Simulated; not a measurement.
# LaP (slab): what the fields show

Input

```
crystal:
  lattice:
    - [4.2931675104, 0.0, 0.0]
    - [0.0, 4.2931675104, 0.0]
    - [0.0, 0.0, 24.1071835782]
  atoms:
    - { symbol: La, position: [0.0, 0.0, 0.3145558019] }
    - { symbol: P, position: [0.5, 0.5, 0.313377619] }
    - { symbol: La, position: [0.5, 0.5, 0.4369191839] }
    - { symbol: P, position: [0.0, 0.0, 0.4365368955] }
    - { symbol: La, position: [0.0, 0.0, 0.5630809215] }
    - { symbol: P, position: [0.5, 0.5, 0.5634629903] }
    - { symbol: La, position: [0.5, 0.5, 0.6854431504] }
    - { symbol: P, position: [0.0, 0.0, 0.6866234374] }
basis:
  ecutwfc: 500
kpoints:
  mp_grid: { grid: [8, 8, 1] }
  band_path:
    path: [[0.5, 0, 0], [0, 0, 0], [0.5, 0.5, 0], [0.5, 0, 0]]
    npoints: 12
hamiltonian:
  xc: r2scan
scf:
  occupations: { method: gaussian, width: 0.05 }
  n_extra_bands: 42
output:
  forces: true
  eigenvalues: true
  hubbard: { sites: [{ species: La, l: f }] }
  populations: true
  fatbands: true
  write_density: true
  write_potential: true
  elf: true
  volumetric_format: npy
efield:
  axis: 3
  dipole_correction: true
  ramp_width: 0.04
```

Launched as:

```sh
dft run input.yaml --threads 2 --pin off --max-ram 5632MiB --backend cpu --events-out ev --progress --plain --runs-dir out
```

Built by placing these elements on a known structure type.

All numbers below come from DFT r2SCAN, scalar-relativistic, plane waves, PAW.

In a PAW calculation such maps are meaningful between the atoms, not at the nuclei.

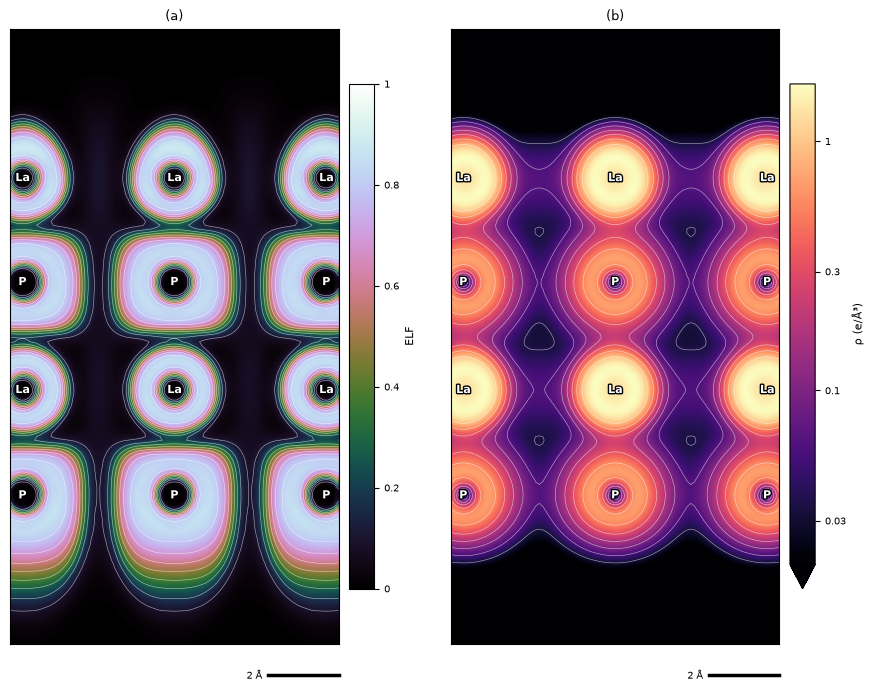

Figure 1. (a) ELF; (b) valence charge density (pseudo) on the (100) plane of the calculation cell, a cut from vacuum to vacuum.

> Interpret the plot.

- Atoms in the plane: P and La.
- La–P (2.94 Å): the density is about 0.27 e/Å³ at the midpoint; the ELF peaks at about 0.85 in the valence shell of P, 0.8 Å from its nucleus, and drops to about 0.25 between the two atoms.
- La–P (3.05 Å): ρ is about 0.22 e/Å³ halfway; the ELF peaks at about 0.85 in the valence shell of P, 0.8 Å from its nucleus, and drops to about 0.20 between the two atoms.
- The density dies away to nearly zero in the vacuum.
- The features right at La lie inside the PAW spheres, where the map follows smoothed inner orbitals and isn't to be read closely.

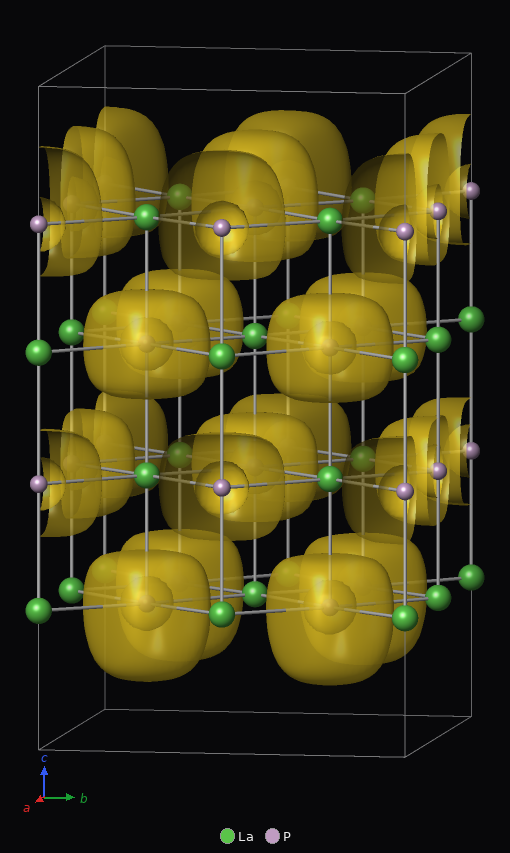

Figure 2. Isosurface of the electron localisation function at 0.65 (yellow), seen slightly off an axis. Core shells and regions of very low density are left out. Sticks mark near contacts.

> Identify the bonds, lone pairs and shells in this picture.

The ELF exceeds this value in four regions wrapped around P (the valence shell of each), counted in one cell of 8 atoms. Counts are for one cell; the picture repeats the cell along the surface. Profiles from the grid: La–P (3.04 Å): the ELF peaks at about 0.85 in the valence shell of P, 0.9 Å from its nucleus, and drops to about 0.20 between the two atoms.

Run time: the r2SCAN single point behind this (8 atoms in its input) took 2.7 min of wall time on 2 threads of Arm Neoverse V2, with a peak memory of 1.9 GiB. The host was shared, and the program was a development build.
